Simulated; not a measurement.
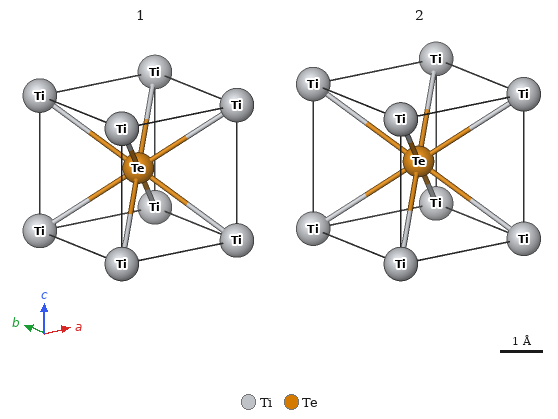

Two geometries of crystalline TiTe (a generated structure, set up in Pm-3m), drawn at one scale. One is the start of a relaxation, the other its converged end. A ball-and-stick model of the cell of the calculation, seen from a free direction.

Computed with Kohn-Sham DFT of a periodic cell, HSE03, built-in PAW. Settings: plane-wave cutoff 420 eV; k-point mesh 4 × 4 × 4; occupations fermi-dirac; smearing width 0.05 eV; no spin polarisation; cell and atoms relaxed; force threshold 0.01 eV/Å; at most 40 steps.

Which of the two is the end point?

Structure 1 is the relaxed one. The run lets cell and atoms move. After 4 accepted moves (5 points after the start) the energy has fallen by 0.425 eV per cell of the calculation. All forces vanish by symmetry, so only the cell relaxes. Pressure: −13.06 GPa at the start and −0.01 GPa at the end. At 1 point the geometry stayed and the basis and grid were re-selected for the new cell (energy shift of 2.1 meV per cell of the calculation at most each time). No atom moves by more than 0.005 Å relative to the cell. The drawn cell changes as follows: a = b = c 3.631 → 3.399 Å (−6.4 %); the volume changes by −18.0 %. Some distances before and after: Te–Ti 3.145 → 2.943 Å. The space group stays Pm-3m (No. 221). The run took 57 s on 2 threads of Arm Neoverse V1, with other jobs on the host, peak memory 0.82 GiB.

Limits of the set-up: the k-point mesh is coarse for a cell with partly filled bands.
